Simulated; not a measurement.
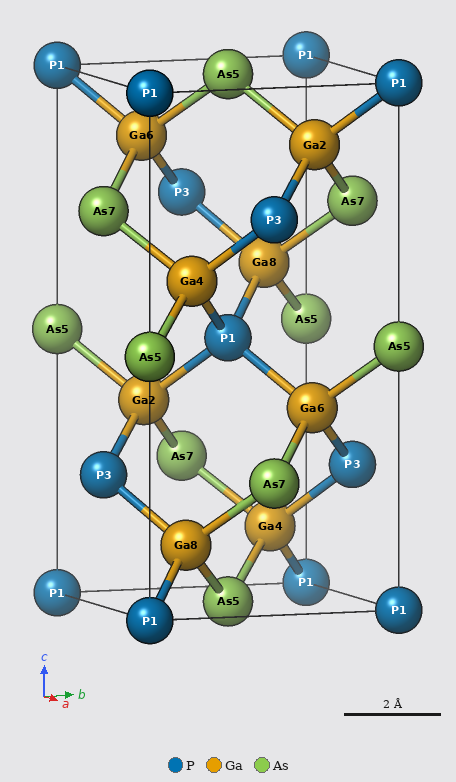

Fig. 1: The structure as given in the input (ball-and-stick view of the cell 2 times as large as that of the calculation, set on its symmetry axes, seen slightly off an axis; atoms are numbered from 1 in the order of the input). An atom can appear more than once, as a periodic image. Near neighbours in the periodic cell (some may lie outside the picture): P has 4 Ga at 2.37 Å; Ga has 2 As at 2.45 Å and 2 P at 2.37 Å; As has 4 Ga at 2.45 Å.

Ga2AsP: band-structure calculation

Ga2AsP (8 atoms in the cell), computed with DFT, r2SCAN, plane waves, PAW, no spin polarisation.

The structure was built on a prototype by a generator; it need not be a known phase. The geometry comes from this level: r2SCAN. Figures and captions count atoms from 1; the log counts them from 0 in places.

The program's output:
```
scf.n_extra_bands = 6 over 46 filled bands (N_el = 92.0): the run solves 52 bands
Engine: dft, aarch64-unknown-linux-gnu
Pseudopotentials: kind: paw
Pseudopotential: P, paw, valence charge 5, recommended cutoff 500 eV (meta_gga), P.paw
Pseudopotential: Ga, paw, valence charge 13, recommended cutoff 500 eV (meta_gga), Ga.paw
Pseudopotential: As, paw, valence charge 15, recommended cutoff 500 eV (meta_gga), As.paw
Functional definition: r2SCAN
  parameter k0 = 0.174
  parameter k1 = 0.065
  parameter a1 = 4.9479
  exchange = r2scan_x(k0 = k0, k1 = k1, a1 = a1)
  correlation = r2scan_c
Crystal: 8 atoms, lattice volume = 171.539 Å³
Basis set: ecut = 500 eV, 4341 PW (Γ), exchange–correlation on 200×200×200 points (64 copies of the dense FFT grid, shifted against one another)
Bands: 52, of which v1, the nominal top of the filled ones, is band 46 counted from 1 (45 counted from 0)
Symmetry: 8 space group operations
Space group: I-42d (ITA 122), of the structure as read, at distance tolerance 5.6e-5 Å
k-points: 30 of 216 (time reversal used)
Non-local potential: P, projectors of the file, l = 0: 2, l = 1: 2, l = 2: 2
Non-local potential: Ga, projectors of the file, l = 0: 2, l = 1: 2, l = 2: 3, l = 3: 1
Non-local potential: As, projectors of the file, l = 0: 2, l = 1: 2, l = 2: 3, l = 3: 1
PAW form: soft (Blöchl's): semilocal exchange-correlation on the pseudo side does not see the compensation charge
PAW frozen core: P, regenerated for the run's functional (the file was generated under x = pbe(κ = 0.804, μ = 0.2195149727645171), c = pbe(β = 0.06672455060314922))
PAW frozen core: Ga, regenerated for the run's functional (the file was generated under x = pbe(κ = 0.804, μ = 0.2195149727645171), c = pbe(β = 0.06672455060314922))
PAW frozen core: As, regenerated for the run's functional (the file was generated under x = pbe(κ = 0.804, μ = 0.2195149727645171), c = pbe(β = 0.06672455060314922))
PAW one-centre angular grid: P, 302 points (default); XC on 160 Gauss nodes
PAW one-centre angular grid: Ga, 590 points (default); XC on 160 Gauss nodes
PAW one-centre angular grid: As, 590 points (default); XC on 160 Gauss nodes
Initial density: superposition of atomic densities (neutral atoms: chi_scale 0, normalization atom), corrected by the library's trained network
Initial wavefunctions: pseudopotential atomic-orbital guess
Functional: x = r2scan, c = r2scan; τ floored in thin density (d = 2e-4 eV/Å³)
SCF iter   1: F=—  HF=-26412.424450 eV  |F-HF|=—  |Δ(HF+E_count)|=         —  Δρ=8.38e-3  dr2=6.93e-2  dr2_τ=2.28e-2  ethr=1.77e-3  ⟨swp⟩=5.1  Hψ=5210  notcnv=0  defer=90
preconditioner: auto → Resta (q_TF=auto, 2.459 Å⁻¹)  ε∞=3.8  [insulator: Δε(μ)=1.577 eV  Ē_g=14.282 eV  n_scr=36 (ndim 8)  ℏωp=24.1 eV  f_vac=0.043  ε∞_Penn≈3.8]
SCF iter   2: F=—  HF=-26412.455774 eV  |F-HF|=—  |Δ(HF+E_count)|=   3.13e-2  Δρ=1.99e-3  dr2=4.54e-3  dr2_τ=3.32e-4  ethr=7.54e-5  ⟨swp⟩=3.0  Hψ=3367  notcnv=0  defer=120
SCF iter   3: F=—  HF=-26412.454352 eV  |F-HF|=—  |Δ(HF+E_count)|=   1.42e-3  Δρ=1.84e-3  dr2=2.58e-3  dr2_τ=3.72e-5  ethr=4.94e-6  ⟨swp⟩=2.0  Hψ=2654  notcnv=0  defer=120
SCF iter   4: F=—  HF=-26412.454734 eV  |F-HF|=—  |Δ(HF+E_count)|=   3.82e-4  Δρ=3.21e-4  dr2=1.70e-4  dr2_τ=3.35e-6  ethr=2.80e-6  ⟨swp⟩=2.3  Hψ=2206  notcnv=0  defer=120
SCF iter   5: F=—  HF=-26412.454730 eV  |F-HF|=—  |Δ(HF+E_count)|=   3.70e-6  Δρ=9.10e-5  dr2=1.64e-5  dr2_τ=5.25e-7  ethr=1.85e-7  ⟨swp⟩=2.0  Hψ=2894  notcnv=0  defer=118
SCF iter   6: F=—  HF=-26412.454724 eV  |F-HF|=—  |Δ(HF+E_count)|=   5.72e-6  Δρ=4.07e-5  dr2=4.11e-6  dr2_τ=1.04e-7  ethr=1.79e-8  ⟨swp⟩=2.0  Hψ=2894  notcnv=0  defer=114
SCF iter   7: F=—  HF=-26412.454726 eV  |F-HF|=—  |Δ(HF+E_count)|=   2.10e-6  Δρ=6.53e-6  dr2=1.22e-7  dr2_τ=3.04e-9  ethr=4.47e-9  ⟨swp⟩=2.0  Hψ=1994  notcnv=0  defer=114
SCF iter   8: F=-26412.454726 eV  HF=-26412.454726 eV  |F-HF|=3.06e-10  |Δ(HF+E_count)|=   5.86e-8  Δρ=1.87e-6  dr2=7.99e-9  dr2_τ=3.81e-10  ethr=1.09e-10  ⟨swp⟩=18.2  Hψ=12118  notcnv=0
SCF 1 converged in 8 iterations: F = -26412.454726 eV  dr2 = 7.99e-9
  greatest PAW one-centre occupation: 0.999 electrons in one spin orbital (limit 2), on the As atom at site 6 (counted from 0), in its partial waves of l = 2
```

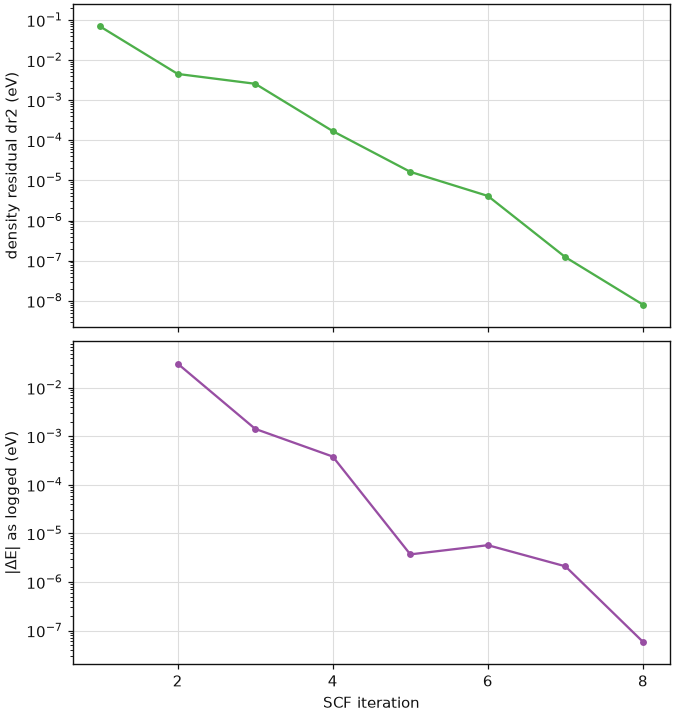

Fig. 2: Convergence of the self-consistent field: density residual dr2 and size of the energy change against the SCF iteration. The residual falls at every step.

```
NSCF: frozen V_eff on 9 k-points
SCF converged after 8 iterations
Free energy (F): -26412.454726 eV
Harris-Foulkes:  -26412.454726 eV  (|F-HF|=3.06e-10)
Internal energy: -26412.454726 eV  (E = F + TS)
E sigma→0 (E₀):  -26412.454726 eV
Fermi energy:    7.432950 eV
--- Per-component energies (eV) ---
  E_band       = -803.774416
  E_kinetic    = 807.734643
  E_local      = -12606.216711  (includes V_loc(G=0)·N_el)
  E_nonlocal   = 435.019402
  E_hartree    = 6173.644582
  E_xc         = -515.048437
  E_vxc        = -537.289702  (∫ρ·V_xc dr)
  E_paw        = -12863.680961  (= ΣΔE_a)
  E_vpaw       = -1277.355566  (= ΣTr[D̂ρ^β])
  E_aug_tail   = -0.000177  (compensation charges beyond the density's cutoff)
  E_vtau       = 27.049306  (kinetic-family band-sum trace: ∫τ·v_τ [+ j·A + Jᵃ·Aᵃ] dr)
  E_ewald      = -7838.198287
  E_core_change = -5.708779  (= ΣΔE_core)
  E_smearing   = -0.000000  (= −TS)
  E_closure    = -0.000000  (closes the sum)
  Σ components = -26412.454726   (vs F -26412.454726, Δ=0.00e0)
--- Forces (eV/Å), atoms counted from 1 ---
  atom   1  P     -0.00000000    -0.00000000    -0.00000000
  atom   2  Ga     0.00214823     0.00000000     0.00000000
  atom   3  P      0.00000000     0.00000000    -0.00000000
  atom   4  Ga     0.00000000     0.00214823    -0.00000000
  atom   5  As    -0.00000000     0.00000000    -0.00000000
  atom   6  Ga    -0.00214823     0.00000000    -0.00000000
  atom   7  As    -0.00000000    -0.00000000    -0.00000000
  atom   8  Ga     0.00000000    -0.00214823     0.00000000
  max |Σ_I F_I| component: 5.64e-17 eV/Å
--- Stress (GPa, compression-positive) ---
        0.007176       0.000000       0.000000
        0.000000       0.007176      -0.000000
        0.000000       0.000000       0.009648
  P = ⅓ Tr σ = 0.0080 GPa (0.080 kbar)
--- Band table (eV; the first three rows and the last of 30) ---
  k-point 0: bands = ["-28.1993", "-28.1988", "-28.1971", "-28.1971", "-28.1957", "-28.1957", "-28.1868", "-28.1861", "-28.1841", "-28.1837", "-7.8106", "-7.7964", "-7.7940", "-7.6849", "-7.6847", "-7.6847", "-7.6470", "-7.6458", "-7.6284", "-7.6284", "-7.6240", "-7.6240", "-7.6164", "-7.5988", "-7.5988", "-7.5853", "-7.5851", "-7.5782", "-7.5782", "-7.5677", "-5.6757", "-2.9299", "-2.7497", "-2.6494", "0.4543", "0.6713", "0.6713", "3.7285", "3.7285", "3.9251", "3.9617", "4.6696", "4.6696", "7.4171", "7.4171", "7.4330", "9.0784", "9.2347", "9.4418", "11.4890", "11.4890", "11.5266"]
  k-point 1: bands = ["-28.1993", "-28.1988", "-28.1970", "-28.1970", "-28.1958", "-28.1958", "-28.1868", "-28.1862", "-28.1841", "-28.1838", "-7.8039", "-7.7906", "-7.7882", "-7.7036", "-7.6803", "-7.6781", "-7.6507", "-7.6498", "-7.6358", "-7.6356", "-7.6331", "-7.6277", "-7.6086", "-7.5950", "-7.5949", "-7.5868", "-7.5842", "-7.5790", "-7.5788", "-7.5714", "-5.4371", "-3.1049", "-3.0427", "-2.7546", "0.5393", "0.8145", "0.8281", "3.6129", "3.6337", "3.8548", "4.7177", "4.8965", "4.9808", "5.6150", "6.7557", "7.3021", "9.5324", "10.1136", "10.9770", "11.5265", "11.5424", "11.6863"]
  k-point 2: bands = ["-28.1992", "-28.1989", "-28.1968", "-28.1968", "-28.1961", "-28.1961", "-28.1866", "-28.1863", "-28.1840", "-28.1838", "-7.7906", "-7.7806", "-7.7775", "-7.7404", "-7.6687", "-7.6655", "-7.6576", "-7.6571", "-7.6525", "-7.6519", "-7.6467", "-7.6382", "-7.5947", "-7.5890", "-7.5861", "-7.5851", "-7.5818", "-7.5811", "-7.5790", "-7.5776", "-4.7723", "-3.5235", "-3.4859", "-3.0196", "0.6800", "0.7141", "0.9024", "3.2956", "3.4139", "4.8919", "4.9259", "5.2578", "5.3812", "5.8612", "5.9599", "6.8966", "10.0671", "10.3248", "10.3773", "10.7457", "12.0022", "12.0478"]
  k-point 29: bands = ["-28.1990", "-28.1990", "-28.1973", "-28.1973", "-28.1955", "-28.1955", "-28.1866", "-28.1866", "-28.1839", "-28.1839", "-7.8110", "-7.8110", "-7.7575", "-7.7575", "-7.6555", "-7.6555", "-7.6547", "-7.6547", "-7.6243", "-7.6243", "-7.6233", "-7.6233", "-7.6169", "-7.6169", "-7.5993", "-7.5993", "-7.5763", "-7.5763", "-7.5671", "-7.5671", "-4.6479", "-4.6479", "-2.8232", "-2.8232", "0.4623", "0.4623", "3.4586", "3.4586", "4.6020", "4.6020", "4.6914", "4.6914", "5.6744", "5.6744", "5.7243", "5.7243", "9.2238", "9.2238", "9.4505", "9.4505", "9.8161", "9.8161"]
```

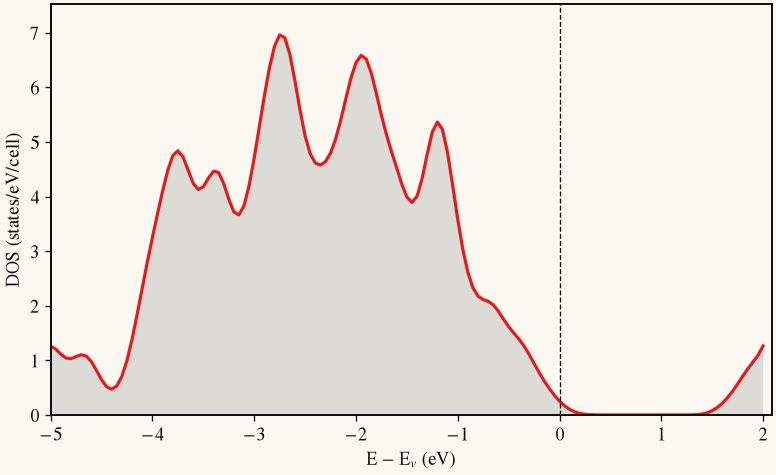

Fig. 3: Density of states (the curve is built from the levels of the k mesh with Gaussians 0.3 eV wide, which also blur the band edges), with energies from the valence-band top. There is a gap of 1.65 eV on the k-point mesh. The curves stop near 2.0 eV above the Fermi level, where the computed bands end. Small ripples come from the finite k-point mesh.

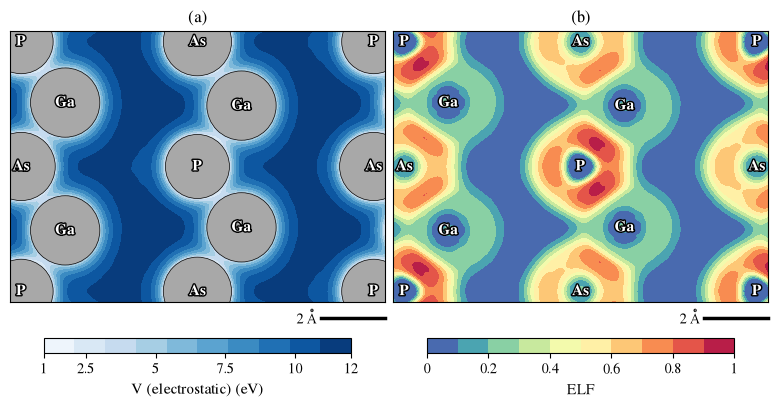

Fig. 4: (a) electrostatic potential (local pseudopotential plus Hartree) felt by an electron; (b) electron localisation function on the (110) plane of the conventional cell. Grey discs, where drawn, cover atomic cores. Ga–P (2.37 Å): the ELF peaks at about 0.90 between the atoms (a covalent bond). Outside the cores the potential energy rises away from the atoms and is highest about 2.4 Å from the nearest atoms; outside the discs it spans about 10 eV, and its zero is arbitrary. The plotted fields are those of the smooth pseudo-waves, so they aren't physical inside the PAW spheres.

The run was set up as follows.

Input:
```yaml
crystal:
  lattice:
    - [-2.7789891759, 2.7789891759, 5.5530253686]
    - [2.7789891759, -2.7789891759, 5.5530253686]
    - [2.7789891759, 2.7789891759, -5.5530253686]
  atoms:
    - { symbol: P, position: [0.0, 0.0, 0.0] }
    - { symbol: Ga, position: [0.625, 0.6371138923, 0.5121138923] }
    - { symbol: P, position: [0.25, 0.75, 0.5] }
    - { symbol: Ga, position: [0.8871138923, 0.375, 0.0121138923] }
    - { symbol: As, position: [0.5, 0.5, 0.0] }
    - { symbol: Ga, position: [0.125, 0.1128861077, 0.4878861077] }
    - { symbol: As, position: [0.75, 0.25, 0.5] }
    - { symbol: Ga, position: [0.3628861077, 0.875, -0.0121138923] }
kpoints:
  mp_grid: { grid: [6, 6, 6] }
  band_path:
    path:
      - [0.0, 0.0, 0.0]
      - [0.0, 0.0, 0.5]
      - [0.25, 0.25, 0.25]
      - [0.0, 0.5, 0.0]
      - [0.5, 0.5, -0.5]
      - [0.3126115426, 0.6873884574, -0.3126115426]
      - [-0.3126115426, 0.3126115426, 0.3126115426]
      - [-0.1252230852, 0.1252230852, 0.5]
      - [0.5, 0.5, -0.1252230852]
    npoints: 1
hamiltonian:
  xc: r2scan
scf:
  occupations: { method: fixed }
  n_extra_bands: 6
output:
  forces: true
  stress: true
  eigenvalues: true
  write_density: true
  write_potential: true
  elf: true
  volumetric_format: npy
```

Launch command:
```bash
dft run input.yaml --threads 4 --pin off --max-ram 6451MiB --backend cpu --events-out ev --progress --plain --runs-dir out
```

Key numbers:

| quantity | value |
| --- | --- |
| outcome | converged |
| space group (tolerance 0.01 Å) | I-42d (122) |
| electrons treated | 92 |
| free energy | −26412.4547 eV |
| Fermi energy | 7.433 eV |
| gap on the k-point mesh | 1.65 eV |
| pressure | 0.01 GPa |
| largest force (length of the vector) | 0.002 eV/Å |
| hardware | 4 threads of Arm Neoverse V2, 24 GiB of memory available, shared host |
| wall time | 20 s (CPU time 79 s) |
| peak memory | 1 GiB |
